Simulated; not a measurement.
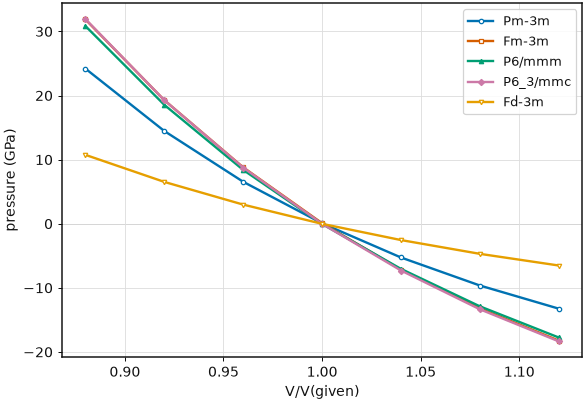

The picture above shows the pressure against V/V(given), with one curve for each structure, for Ta.

Calculation: plane-wave DFT, scalar-relativistic PAW made under PBE with cores redone for the functional, no dispersion; the given relaxed cell is scaled uniformly, energy at zero smearing counts from the unscaled cell, pressure at the given Fermi-Dirac smearing is positive in compression. Level: r2SCAN, no spin polarisation.

- wave cutoff: 500 eV
- smearing width: 0.1 eV

Settings that differ: Pm-3m: k mesh 13×13×13; Fm-3m: k mesh 14×14×14; P6/mmm: k mesh 9×9×13; P6_3/mmc: k mesh 14×14×4; Fd-3m: k mesh 10×10×10; V(given) differs: Pm-3m 20.23 Å³/atom, Fm-3m 18.62 Å³/atom, P6/mmm 18.41 Å³/atom, P6_3/mmc 18.57 Å³/atom, Fd-3m 27.81 Å³/atom.

**For Pm-3m: what does the pressure do across the range?**

It falls from 24.20 GPa at V/V(given) 0.88 to −13.24 GPa at 1.12, and changes sign near 1.00.

**For Fm-3m: read off the course of the pressure.**

It falls from 31.87 GPa at V/V(given) 0.88 to −18.22 GPa at 1.12, and changes sign near 1.00.

**For P6/mmm: how does the pressure vary with V/V(given)?**

It falls from 30.84 GPa at V/V(given) 0.88 to −17.74 GPa at 1.12, and changes sign near 1.00.

**For P6_3/mmc: what does the pressure do across the range?**

It falls from 31.93 GPa at V/V(given) 0.88 to −18.34 GPa at 1.12, and changes sign near 1.00.

**For Fd-3m: read off the course of the pressure.**

It falls from 10.75 GPa at V/V(given) 0.88 to −6.51 GPa at 1.12, and changes sign near 1.00.

Run times: 35 timed runs behind this (r2SCAN equation of state) needed 4.4 to 35 s of wall time each (median 8.7 s), on one thread of Intel Xeon Platinum 8259CL (Skylake/Cascade Lake). Launch command: `dft run input.yaml --threads 1 --pin off --max-ram 3584MiB --backend cpu --events-out ev --progress --plain --runs-dir out`. The hosts were shared, so the times are rough. The program was a development build.
